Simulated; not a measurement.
System: Ba (space group Im-3m).

How it was computed, with an electronic-structure code: plane-wave DFT, scalar-relativistic PAW made under PBE with cores redone for the functional, no dispersion; the given relaxed cell is scaled uniformly, energy at zero smearing counts from the unscaled cell, pressure at the given Fermi-Dirac smearing is positive in compression. All runs: no spin polarisation.

- wave cutoff: 420 eV
- smearing width: 0.1 eV

Settings that differ: revPBE: k mesh 14×14×14; LDA: k mesh 15×15×15; V(given) differs: revPBE 67.11 Å³/atom, LDA 53.85 Å³/atom.

What does the calculation give for the energy change per atom against V/V(given), with one curve for each functional? The cases: revPBE; LDA.

The fitted equilibrium volumes, smallest first, are LDA 53.73, revPBE 66.98 Å³/atom. The fitted bulk moduli, smallest first, are revPBE 8.1, LDA 10.2 GPa.

revPBE:
```json
{"V/V(given)": "0.88", "energy change per atom (meV)": "27.68"}
{"V/V(given)": "0.92", "energy change per atom (meV)": "11.46"}
{"V/V(given)": "0.96", "energy change per atom (meV)": "2.59"}
{"V/V(given)": "1.00", "energy change per atom (meV)": "0.00"}
{"V/V(given)": "1.04", "energy change per atom (meV)": "2.81"}
{"V/V(given)": "1.08", "energy change per atom (meV)": "10.25"}
{"V/V(given)": "1.12", "energy change per atom (meV)": "21.64"}
```

LDA:
```json
{"V/V(given)": "0.88", "energy change per atom (meV)": "27.56"}
{"V/V(given)": "0.92", "energy change per atom (meV)": "11.39"}
{"V/V(given)": "0.96", "energy change per atom (meV)": "2.55"}
{"V/V(given)": "1.00", "energy change per atom (meV)": "0.00"}
{"V/V(given)": "1.04", "energy change per atom (meV)": "2.88"}
{"V/V(given)": "1.08", "energy change per atom (meV)": "10.46"}
{"V/V(given)": "1.12", "energy change per atom (meV)": "22.13"}
```

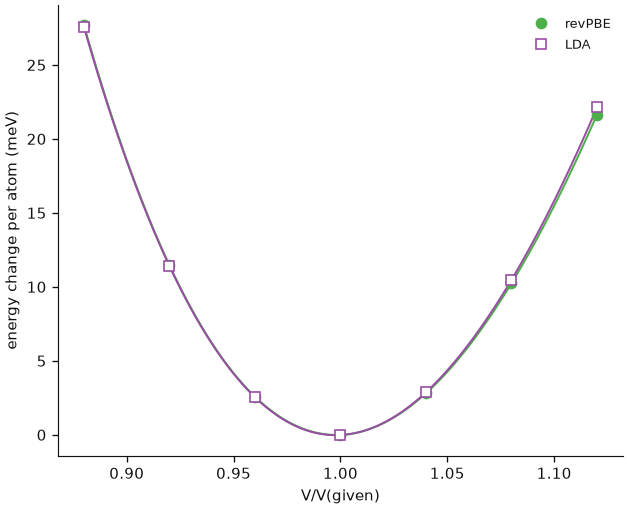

Timing: 14 timed runs behind this took 1.3 to 2.4 s of wall time each (median 1.7 s), on 4 threads (processor not recorded). The program was a development build.
